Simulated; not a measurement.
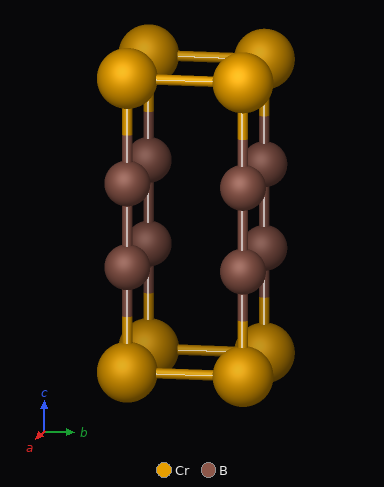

View slightly off an axis, drawn as a ball-and-stick model. One conventional unit cell is framed, with atoms on its boundary repeated. Cell: a = 2.25 Å, b = 2.25 Å, c = 5.73 Å, α = 90.00°, β = 90.00°, γ = 90.00°.

Starting structure: a random cell made by a generator, so it need not be a real form of the compound. Earlier steps of the study may have refined or changed the cell and positions. A calculation with the program used it as input.

Q: Describe the arrangement of the atoms.

A: The structure is one of CrB2. Space group P4/mmm (No. 123), lattice primitive tetragonal. Content of the cell: 1 Cr, 2 B (Z = 1). Each Cr atom is coordinated by four Cr and two B in a distorted octahedral arrangement (about 2.2 Å to Cr, 2.0 Å to B). B is coordinated by one Cr and one B in a nearly linear arrangement (about 2.0 Å to Cr, 1.6 Å to B). The bonds build a three-dimensional framework.

The calculation used an electronic-structure code, DFT PBE, scalar-relativistic, plane waves, PAW, with an energy cutoff of 420 eV, k-points on a 20×20×8 grid, Gaussian smearing of 0.1 eV, no spin polarisation (a spin-restricted run, not always the ground state).

Q: What does the calculation say: metal or gapped?

A: No gap: in this calculation bands cross the Fermi level.

Q: List the Bader charges.

A: Cr +0.33 e; B -0.17 e.

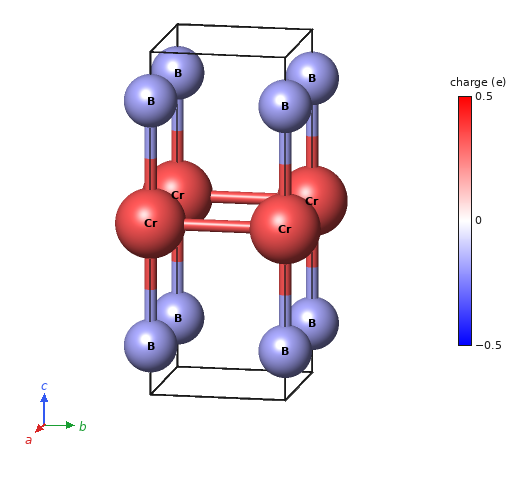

The atoms coloured by those charges. The run's cell of 3 atoms is drawn, so axes and origin can differ from the first picture.

Q: Do the forces and the stress vanish for this geometry?

A: Yes. All forces vanish to within 0.01 eV/Å. The pressure is 0.0 GPa, close to zero.

Timing: the PBE single point behind this (3 atoms in its input) needed 31 s of wall time on one thread of Intel Xeon at 2.7 GHz, with a peak memory of 0.46 GiB. The command was `dft run input.yaml --threads 1 --pin off --max-ram 2560MiB --backend cpu --events-out ev --progress --plain --runs-dir out`. The host was shared, so the time is rough. The program was a development build.
